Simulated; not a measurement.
**Single-point calculation, with input and output: ZnO (charge −6)**

The run: single-point calculation of ZnO (Fm-3m, 2 atoms in the cell, total charge −6). Method and program: DFT, PBE, plane waves, PAW, no spin polarisation.

The structure was made by a generator, so it may or may not be a known phase. Some settings of this run were made unusual or wrong on purpose. Figures and captions count atoms from 1; the log counts them from 0 in places.

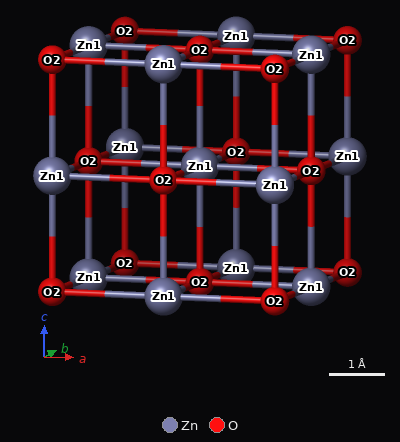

*The input geometry (ball-and-stick view of the cell 4 times as large as that of the calculation, set on its symmetry axes, seen slightly off an axis; atoms are numbered from 1 in the order of the input). An atom can appear more than once, as a periodic image.*

Near neighbours in the periodic cell (some may lie outside the picture): Zn has 6 O at 2.16 Å; O has 6 Zn at 2.16 Å.

**Input file**
```yaml
crystal:
  lattice:
    - [0.0, 2.1648821421, 2.1648821421]
    - [2.1648821421, 0.0, 2.1648821421]
    - [2.1648821421, 2.1648821421, 0.0]
  atoms:
    - { symbol: Zn, position: [0.5, 0.5, 0.5] }
    - { symbol: O, position: [0.0, 0.0, 0.0] }
basis:
  ecutwfc: 420
kpoints:
  mp_grid: { grid: [12, 12, 12] }
hamiltonian:
  xc: pbe
scf:
  occupations: { method: gaussian, width: 0.02 }
  max_iter: 80
output:
  forces: true
  eigenvalues: true
  stress: true
total_charge: -6
```

Launched with:
```bash
dft run input.yaml --threads 1 --pin off --max-ram 2560MiB --backend cpu --events-out ev --progress --plain --runs-dir out
```

**The program's output**
```
Engine: dft, x86_64-unknown-linux-gnu
Pseudopotentials: kind: paw
Pseudopotential: Zn, paw, valence charge 12, recommended cutoff 420 eV (normal), Zn.paw
Pseudopotential: O, paw, valence charge 6, recommended cutoff 420 eV (normal), O.paw
Functional definition: PBE
  parameter kappa = 0.804
  parameter beta = 0.06672455060314922
  exchange = pbe_x(kappa = kappa, mu = beta*pi^2/3)
  correlation = pbe_c(beta = beta)
Crystal: 2 atoms, lattice volume = 20.292 Å³
Basis set: ecut = 420 eV, 411 PW (Γ), exchange–correlation on 48×48×48 points (8 copies of the dense FFT grid, shifted against one another)
Bands: 16, of which v1, the nominal top of the filled ones, is band 12 counted from 1 (11 counted from 0)
Symmetry: 48 space group operations
Space group: Fm-3m (ITA 225), of the structure as read, at distance tolerance 2.7e-5 Å
k-points: 72 of 1728
Non-local potential: Zn, projectors of the file, l = 0: 2, l = 1: 2, l = 2: 3, l = 3: 1
Non-local potential: O, projectors of the file, l = 0: 2, l = 1: 2, l = 2: 1
PAW form: soft (Blöchl's): semilocal exchange-correlation on the pseudo side does not see the compensation charge
PAW one-centre angular grid: Zn, 590 points (default); XC on 64 Gauss nodes
PAW one-centre angular grid: O, 110 points (default); XC on 64 Gauss nodes
Initial density: superposition of atomic densities (neutral atoms scaled as one to the charged cell's electrons: chi_scale 0, normalization atom), corrected by the library's trained network
Initial wavefunctions: pseudopotential atomic-orbital guess
Functional: x = pbe(κ = 0.804, μ = 0.2195149727645171), c = pbe(β = 0.06672455060314922)
SCF iter   1: F=—  HF=-4080.117943 eV  |F-HF|=—  |Δ(HF+E_count)|=         —  Δρ=3.25e0  dr2=1.30e3  ethr=1.77e-3  ⟨swp⟩=6.6  Hψ=6645  notcnv=0
preconditioner: auto → none  [metal: Δε(μ)=0.010 eV  Ē_g=20.198 eV  σ=0.020 eV  W_gap=0.27  n_scr=8 (ndim 8)  ℏωp=40.2 eV  f_vac=0.000  D(μ)=1.66/eV (n_scr^D=14)  sad-step TF]
SCF iter   2: F=—  HF=-3837.892447 eV  |F-HF|=—  |Δ(HF+E_count)|=    2.42e2  Δρ=7.16e-1  dr2=6.06e1  ethr=1.77e-3  ⟨swp⟩=7.8  Hψ=8258  notcnv=0  defer=17
SCF iter   3: F=—  HF=-3770.600683 eV  |F-HF|=—  |Δ(HF+E_count)|=    6.73e1  Δρ=2.61e-1  dr2=7.21e0  ethr=1.77e-3  ⟨swp⟩=5.8  Hψ=5266  notcnv=0  defer=25
SCF iter   4: F=—  HF=-3778.494694 eV  |F-HF|=—  |Δ(HF+E_count)|=    7.89e0  Δρ=1.07e-1  dr2=1.47e0  ethr=1.77e-3  ⟨swp⟩=5.2  Hψ=5064  notcnv=0  defer=19
SCF iter   5: F=—  HF=-3783.574924 eV  |F-HF|=—  |Δ(HF+E_count)|=    5.08e0  Δρ=1.30e-1  dr2=1.77e0  ethr=1.77e-3  ⟨swp⟩=4.6  Hψ=2921  notcnv=0  defer=21
SCF iter   6: F=—  HF=-3782.909909 eV  |F-HF|=—  |Δ(HF+E_count)|=   6.65e-1  Δρ=6.51e-2  dr2=5.26e-1  ethr=1.77e-3  ⟨swp⟩=3.1  Hψ=2728  notcnv=0  defer=16
SCF iter   7: F=—  HF=-3782.755450 eV  |F-HF|=—  |Δ(HF+E_count)|=   1.54e-1  Δρ=2.19e-2  dr2=7.23e-2  ethr=1.77e-3  ⟨swp⟩=2.6  Hψ=2165  notcnv=0  defer=16
SCF iter   8: F=—  HF=-3782.736949 eV  |F-HF|=—  |Δ(HF+E_count)|=   1.85e-2  Δρ=1.06e-2  dr2=1.64e-2  ethr=3.01e-4  ⟨swp⟩=2.8  Hψ=1531  notcnv=0  defer=16
SCF iter   9: F=—  HF=-3782.732226 eV  |F-HF|=—  |Δ(HF+E_count)|=   4.72e-3  Δρ=1.86e-4  dr2=3.26e-6  ethr=6.85e-5  ⟨swp⟩=3.3  Hψ=2276  notcnv=0  defer=15
SCF iter  10: F=—  HF=-3782.732234 eV  |F-HF|=—  |Δ(HF+E_count)|=   7.41e-6  Δρ=1.83e-5  dr2=4.23e-8  ethr=4.17e-10  ⟨swp⟩=6.2  Hψ=8131  notcnv=0
SCF iter  11: F=-3782.732234 eV  HF=-3782.732234 eV  |F-HF|=1.90e-10  |Δ(HF+E_count)|=   4.96e-9  Δρ=1.85e-6  dr2=5.09e-10  ethr=1.76e-10  ⟨swp⟩=4.9  Hψ=5021  notcnv=0
SCF 1 converged in 11 iterations: F = -3782.732234 eV  dr2 = 5.09e-10
  greatest PAW one-centre occupation: 0.994 electrons in one spin orbital (limit 2), on the Zn atom at site 0 (counted from 0), in its partial waves of l = 2
```

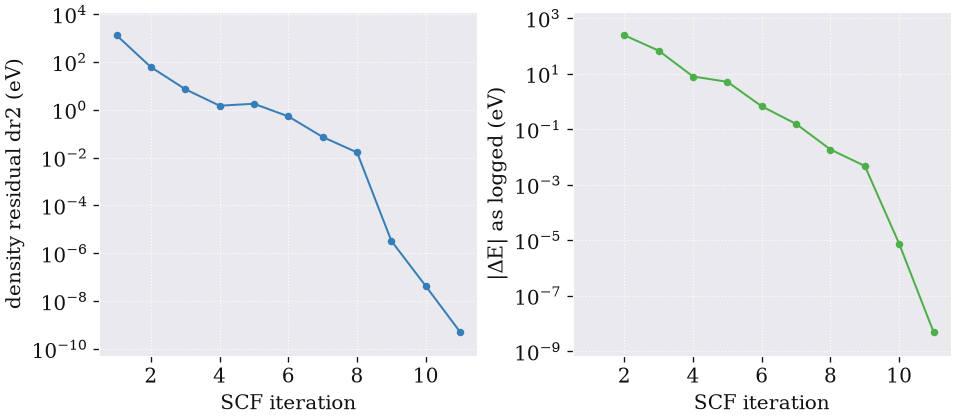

*Convergence of the self-consistent field: density residual dr2 and size of the energy change against the SCF iteration.*

The residual falls almost steadily, with no more than small rises.

```
SCF converged after 11 iterations
Free energy (F): -3782.732234 eV
Harris-Foulkes:  -3782.732234 eV  (|F-HF|=1.90e-10)
Internal energy: -3782.732062 eV  (E = F + TS)
E sigma→0 (E₀):  -3782.732148 eV
Entropy (-TS):   -0.000172 eV (-0.086 meV/atom)
Fermi energy:    20.031294 eV
--- Per-component energies (eV) ---
  E_band       = 156.841847
  E_kinetic    = 443.728969
  E_local      = -1718.791848  (includes V_loc(G=0)·N_el)
  E_nonlocal   = 697.396433
  E_hartree    = 709.306844
  E_xc         = -285.814247
  E_vxc        = -243.605134  (∫ρ·V_xc dr)
  E_paw        = -1995.298166  (= ΣΔE_a)
  E_vpaw       = -440.502318  (= ΣTr[D̂ρ^β])
  E_aug_tail   = 0.002582  (compensation charges beyond the density's cutoff)
  E_ewald      = -1633.262629
  E_smearing   = -0.000172  (= −TS)
  E_closure    = 0.000000  (closes the sum)
  E_deformation_potential = -98.952613  (in the stress; not in F)
  Σ components = -3782.732234   (vs F -3782.732234, Δ=0.00e0)
--- Forces (eV/Å), atoms counted from 1 ---
  atom   1  Zn     0.00000000     0.00000000    -0.00000000
  atom   2  O     -0.00000000     0.00000000     0.00000000
  max |Σ_I F_I| component: 2.62e-29 eV/Å
--- Stress (GPa, compression-positive) ---
      259.631130      -0.000000       0.000000
       -0.000000     259.631130       0.000000
        0.000000       0.000000     259.631130
  P = ⅓ Tr σ = 259.6311 GPa (2596.311 kbar)
--- Band table (eV; the first three rows and the last of 72) ---
  k-point 0: bands = ["-9.0266", "3.1459", "3.1459", "3.1459", "3.3867", "3.3867", "8.6529", "8.8760", "8.8760", "8.8760", "23.3676", "24.0662", "24.0662", "24.0662", "25.9649", "25.9649"]
  k-point 1: bands = ["-8.9280", "3.1008", "3.1554", "3.1554", "3.3408", "3.3408", "7.2844", "8.9554", "8.9554", "10.2316", "21.5982", "23.7328", "23.7328", "24.7037", "25.7856", "25.7856"]
  k-point 2: bands = ["-8.6444", "2.9068", "3.0767", "3.0767", "3.3267", "3.3267", "5.9808", "9.1666", "9.1666", "11.5018", "19.7586", "22.6179", "22.6179", "24.6430", "26.1230", "26.1230"]
  k-point 71: bands = ["-6.8163", "2.4863", "2.4863", "2.7041", "3.7722", "4.0765", "5.2843", "5.2843", "6.4683", "15.2737", "18.5369", "18.5369", "18.7014", "27.4039", "27.4039", "35.0730"]
```

**What the run reported**

- outcome: converged
- space group (tolerance 0.01 Å): Fm-3m (225)
- electrons treated: 24
- free energy: −3782.7322 eV
- Fermi energy: 20.031 eV
- gap on the k-point mesh: none (metallic)
- pressure: 259.63 GPa
- largest force (length of the vector): under 0.001 eV/Å
- hardware: 1 thread of Intel Xeon @ 2.50GHz (Skylake/Cascade Lake), 189 GiB of memory available, shared host
- wall time: 6.7 s
- peak memory: 0.32 GiB

**What went wrong**

This input holds a deliberate fault: a charge that the system can't hold (`total_charge`). The cell cannot bind or give up so many electrons; the background charge dominates. The program still converged, but the numbers can't be taken as results for the intended system. The cell is charged and computed with a neutralising background, so its energy and pressure depend on the cell and aren't those of a real crystal.
